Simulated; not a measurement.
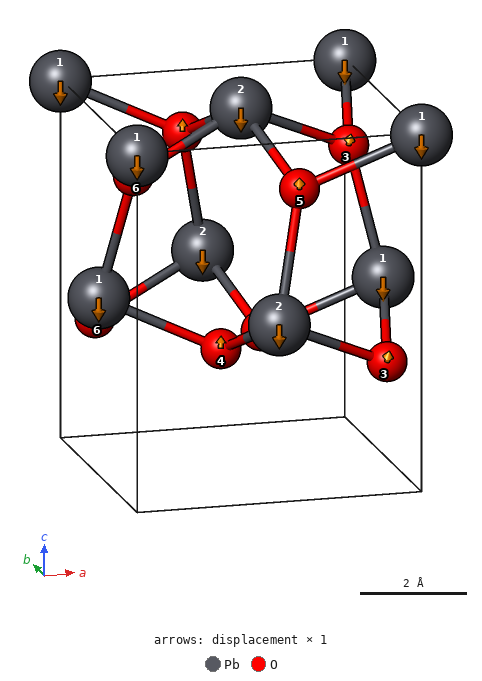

A relaxation of a crystal of PbO₂ (built on the random type). The starting structure is drawn; orange arrows show the displacements (the part carried along by the change of the cell is left out), at their true length.

Style: ball-and-stick. Shown: the conventional cell (2 times the calculation's cell), slightly off an axis. Lengths and directions refer to the drawn axes.

Case: random cell with space group Aea2 (No. 41).

Method: DFT PBE, scalar-relativistic, plane waves, PAW. (plane-wave cutoff 420 eV; k-point mesh 6 × 6 × 6; occupations gaussian; smearing width 0.02 eV; no spin polarisation; cell and atoms relaxed; force threshold 0.01 eV/Å; at most 80 steps)

Q: Which element moves most?

A: Lead: up to 0.50 Å, against 0.26 Å for oxygen.

Q: Describe the change and its energy.

A: The energy falls by 33.6 meV per atom in 19 accepted moves (26 points after the start). Largest force component: 0.0085 eV/Å at the start, 0.0003 eV/Å at the end. The pressure goes from −0.13 to 0.00 GPa. The line search rejected the trial steps at points 16, 17 of the run, counted from 0. At 5 points the geometry stayed and the basis and grid were re-selected for the new cell (energy shift of 6.0 meV per atom at most each time). The largest moves relative to the cell, 0.50 Å, are those of Pb1 and Pb2. Pb1 goes along −c. Largest moves by element: Pb 0.50 Å, O 0.26 Å. Cell: a 5.604 → 6.346 Å (+13.2 %), b 5.506 → 6.006 Å (+9.1 %), c 7.078 → 5.141 Å (−27.4 %). Volume −10.3 %. Near-neighbour distances that change, for instance: Pb1–O3 4.628 → 2.679 Å, Pb1–O4 2.539 → 2.634 Å, Pb1–O3 (another image) 2.521 → 2.591 Å, Pb1–O3 (another image) 2.619 → 2.679 Å. Bond angles that change, for instance: O3–Pb2–O6 132.2° → 180.0°, Pb1–O4–Pb2 101.8° → 113.5°, O3–Pb2–O4 81.1° → 92.5°. The space group (tolerance 0.01 Å) goes from Aea2 (No. 41) to Cmce (No. 64). Cost: 6.4 min on 1 thread of Intel(R) Xeon(R) Platinum 8375C CPU @ 2.90GHz (Ice Lake) (shared host), peak memory 0.46 GiB.
